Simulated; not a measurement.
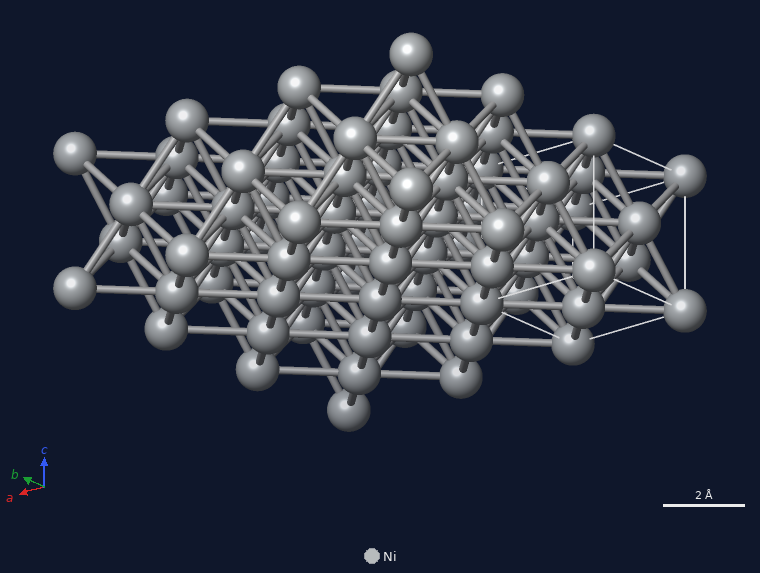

**Figure 1.** The structure as given in the input (ball-and-stick view of the cell 4 times as large as that of the calculation, set on its symmetry axes, repeated 3 × 3 × 1, seen at an oblique angle).

## Single-point calculation of Ni

Ni (Fm-3m, 1 atom in the cell), computed with DFT, PBE, plane waves, PAW, no spin polarisation.

The structure is a generated one, with these elements put on the sites of a known structure type; it need not be a known phase.

**What the program printed**
```
Engine: dft, x86_64-unknown-linux-gnu
Pseudopotentials: kind: paw
Pseudopotential: Ni, paw, valence charge 18, recommended cutoff 420 eV (normal), Ni.paw
Functional definition: PBE
  parameter kappa = 0.804
  parameter beta = 0.06672455060314922
  exchange = pbe_x(kappa = kappa, mu = beta*pi^2/3)
  correlation = pbe_c(beta = beta)
Crystal: 1 atoms, lattice volume = 11.545 Å³
Basis set: ecut = 420 eV, 229 PW (Γ), exchange–correlation on 36×36×36 points (8 copies of the dense FFT grid, shifted against one another)
Bands: 13, of which v1, the nominal top of the filled ones, is band 9 counted from 1 (8 counted from 0)
Symmetry: 48 space group operations
Space group: Fm-3m (ITA 225), of the structure as read, at distance tolerance 6.8e-4 Å
k-points: 4 of 27
Non-local potential: Ni, projectors of the file, l = 0: 3, l = 1: 2, l = 2: 3, l = 3: 1
PAW form: soft (Blöchl's): semilocal exchange-correlation on the pseudo side does not see the compensation charge
PAW one-centre angular grid: Ni, 590 points (default); XC on 64 Gauss nodes
Initial density: superposition of atomic densities (neutral atoms: chi_scale 0, normalization atom), corrected by the library's trained network
Initial wavefunctions: pseudopotential atomic-orbital guess
Functional: x = pbe(κ = 0.804, μ = 0.2195149727645171), c = pbe(β = 0.06672455060314922)
SCF iter   1: F=—  HF=-5839.334259 eV  |F-HF|=—  |Δ(HF+E_count)|=         —  Δρ=4.35e-2  dr2=1.36e-1  ethr=1.77e-3  ⟨swp⟩=5.8  Hψ=279  notcnv=0
preconditioner: auto → none  [insulator: Δε(μ)=0.083 eV  Ē_g=13.671 eV  σ=0.041 eV  W_gap=0.94  n_scr=0 (ndim 8)  ℏωp=34.6 eV  f_vac=0.000  D(μ)=6.56/eV (n_scr^D=180)  ε∞_Penn≈7.4]
SCF iter   2: F=—  HF=-5839.335906 eV  |F-HF|=—  |Δ(HF+E_count)|=   1.65e-3  S|Δr|=    0.00e0  Δρ=4.00e-2  dr2=8.93e-2  ethr=7.57e-4  ⟨swp⟩=3.2  Hψ=135  notcnv=0
SCF iter   3: F=—  HF=-5839.307700 eV  |F-HF|=—  |Δ(HF+E_count)|=   2.82e-2  S|Δr|=    0.00e0  Δρ=5.38e-3  dr2=2.53e-3  ethr=4.96e-4  ⟨swp⟩=2.0  Hψ=90  notcnv=0
SCF iter   4: F=—  HF=-5839.307149 eV  |F-HF|=—  |Δ(HF+E_count)|=   5.51e-4  S|Δr|=    0.00e0  Δρ=5.55e-4  dr2=2.06e-5  ethr=1.41e-5  ⟨swp⟩=1.2  Hψ=72  notcnv=0
SCF iter   5: F=—  HF=-5839.307136 eV  |F-HF|=—  |Δ(HF+E_count)|=   1.34e-5  S|Δr|=    0.00e0  Δρ=6.24e-5  dr2=8.91e-8  ethr=5.56e-10  ⟨swp⟩=7.2  Hψ=404  notcnv=0
SCF iter   6: F=-5839.307136 eV  HF=-5839.307136 eV  |F-HF|=1.15e-8  |Δ(HF+E_count)|=   4.73e-9  S|Δr|=    0.00e0  Δρ=1.26e-5  dr2=7.55e-9  ethr=4.95e-10  ⟨swp⟩=6.0  Hψ=250  notcnv=0
SCF 1 converged in 6 iterations: F = -5839.307136 eV  dr2 = 7.55e-9
  greatest PAW one-centre occupation: 1.000 electrons in one spin orbital (limit 2), on the Ni atom at site 0 (counted from 0), in its partial waves of l = 1
SCF converged after 6 iterations
Stability not checked: this state was not tested for a lower state beside it, because cold or Methfessel-Paxton smearing, or corrected tetrahedra, fill the levels in a way that the test cannot read (fill_not_monotonic; see scf.lower_state_search)
Free energy (F): -5839.307136 eV
Harris-Foulkes:  -5839.307136 eV  (|F-HF|=1.15e-8)
Internal energy: -5839.311092 eV  (E = F + TS)
E sigma→0 (E₀):  -5839.308454 eV
Entropy (-TS):   0.003956 eV (3.956 meV/atom)
Fermi energy:    16.016900 eV
--- Per-component energies (eV) ---
  E_band       = -311.055392
  E_kinetic    = 278.890632
  E_local      = -3523.453430  (includes V_loc(G=0)·N_el)
  E_nonlocal   = 632.952773
  E_hartree    = 1464.461819
  E_xc         = -84.352277
  E_vxc        = -108.743019  (∫ρ·V_xc dr)
  E_paw        = -1626.678285  (= ΣΔE_a)
  E_vpaw       = -519.619923  (= ΣTr[D̂ρ^β])
  E_aug_tail   = 0.000504  (compensation charges beyond the density's cutoff)
  E_ewald      = -2981.132828
  E_smearing   = 0.003956  (= −TS)
  E_closure    = -0.000000  (closes the sum)
  Σ components = -5839.307136   (vs F -5839.307136, Δ=0.00e0)
--- Forces (eV/Å), atoms counted from 1 ---
  atom   1  Ni    -0.00000000     0.00000000    -0.00000000
  max |Σ_I F_I| component: 1.15e-31 eV/Å
--- Stress (GPa, compression-positive) ---
       -5.125694      -0.000000       0.000000
       -0.000000      -5.125694       0.000000
        0.000000       0.000000      -5.125694
  P = ⅓ Tr σ = -5.1257 GPa (-51.257 kbar)
--- Band table (eV) ---
  k-point 0: bands = ["-86.6987", "-46.9741", "-46.9741", "-46.9741", "8.1144", "14.6243", "14.6243", "14.6243", "15.6053", "15.6053", "39.7969", "43.3398", "43.3398"]
  k-point 1: bands = ["-86.6796", "-47.1054", "-46.9933", "-46.9933", "11.4781", "14.5824", "14.7181", "14.7181", "15.9544", "15.9544", "26.7857", "39.1361", "40.6659"]
  k-point 2: bands = ["-86.6733", "-47.0994", "-47.0236", "-47.0236", "12.1405", "13.3691", "15.6582", "15.8796", "15.8796", "16.0916", "31.7495", "33.0342", "33.0342"]
  k-point 3: bands = ["-86.6669", "-47.0928", "-47.0921", "-47.0181", "13.4266", "13.6022", "14.4514", "15.5113", "16.0368", "21.2735", "23.9302", "26.7540", "34.7822"]
```

**File rho_z.tsv**
```
# z_ang	rho[e/angstrom^3]
# format = dft-planar-average/11
# lattice	0.000000000	1.793832000	1.793832000
# lattice	1.793832000	0.000000000	1.793832000
# lattice	1.793832000	1.793832000	0.000000000
# sites	1
# site	28	0.000000000	0.000000000	0.000000000
0.000000	4.378353e0
0.140937	3.957427e0
0.281874	2.961805e0
0.422810	1.913006e0
0.563747	1.140973e0
0.704684	6.822953e-1
0.845621	4.425606e-1
0.986557	3.286588e-1
1.127494	2.818103e-1
1.268431	2.698763e-1
1.409368	2.818103e-1
1.550304	3.286588e-1
1.691241	4.425606e-1
1.832178	6.822953e-1
1.973115	1.140973e0
2.114051	1.913006e0
2.254988	2.961805e0
2.395925	3.957427e0
```

**File v_z.tsv**
```
# z_ang	v_es[eV]	v_tot[eV]
# format = dft-planar-average/11
# xc	pbe
# density_cutoff_ev	1680
# datasets	Ni=:simpson_from_first_knot:soft
# lattice	0.000000000	1.793832000	1.793832000
# lattice	1.793832000	0.000000000	1.793832000
# lattice	1.793832000	1.793832000	0.000000000
# sites	1
# site	28	0.000000000	0.000000000	0.000000000
0.000000	-3.059560e0	-1.752828e1
0.140937	-2.436467e0	-1.677907e1
0.281874	-6.342199e-1	-1.461458e1
0.422810	2.159753e0	-1.127133e1
0.563747	5.631272e0	-7.126692e0
0.704684	9.336569e0	-2.688549e0
0.845621	1.273713e1	1.412719e0
0.986557	1.532154e1	4.554279e0
1.127494	1.676450e1	6.339917e0
1.268431	1.716589e1	6.854652e0
1.409368	1.676450e1	6.339917e0
1.550304	1.532154e1	4.554279e0
1.691241	1.273713e1	1.412719e0
1.832178	9.336569e0	-2.688549e0
1.973115	5.631272e0	-7.126692e0
2.114051	2.159753e0	-1.127133e1
2.254988	-6.342199e-1	-1.461458e1
2.395925	-2.436467e0	-1.677907e1
```

The run was set up as follows.

**The input**
```yaml
crystal:
  lattice:
    - [0.0, 1.793832, 1.793832]
    - [1.793832, 0.0, 1.793832]
    - [1.793832, 1.793832, 0.0]
  atoms:
    - { symbol: Ni, position: [0.0, 0.0, 0.0] }
  symmetry: { tolerance: 0.0003 }
kpoints:
  mp_grid: { grid: [3, 3, 3], shift: [0, 0, 0] }
magnetization:
  spin_polarized: false
scf:
  occupations: { method: cold, width: 0.041 }
hamiltonian:
  pseudopotentials: { kind: paw }
  xc: pbe
basis:
  ecutwfc: 420
output:
  forces: true
  stress: true
  eigenvalues: true
  write_density: true
  write_potential: true
  elf: true
  volumetric_format: npy
```

Run as:
```bash
dft run input.yaml --threads 1 --pin off --max-ram 2560MiB --backend cpu --events-out ev --progress --plain --runs-dir out
```

**Results in brief**

| quantity | value |
| --- | --- |
| outcome | converged |
| space group (tolerance 0.01 Å) | Fm-3m (225) |
| electrons treated | 18 |
| free energy | −5839.3071 eV |
| Fermi energy | 16.017 eV |
| pressure | −5.13 GPa |
| largest force (length of the vector) | under 0.001 eV/Å |
| hardware | 1 thread of Intel Xeon (Granite Rapids), 64 GiB of memory available, shared host |
| peak memory | 0.31 GiB |

**Notes**

Settings noted for this run: kpoints.mp_grid.grid set to [3, 3, 3] (from [8, 8, 8]). These settings are looser than, or depart from, a standard set-up, so the numbers are not reference values for this system. The run has no spin polarisation, so a magnetic state may lie lower.

The run behind this took 0.27 s of wall time on one thread of Intel Xeon 6975P-C (Granite Rapids). The machine was shared, and the program was a development build.
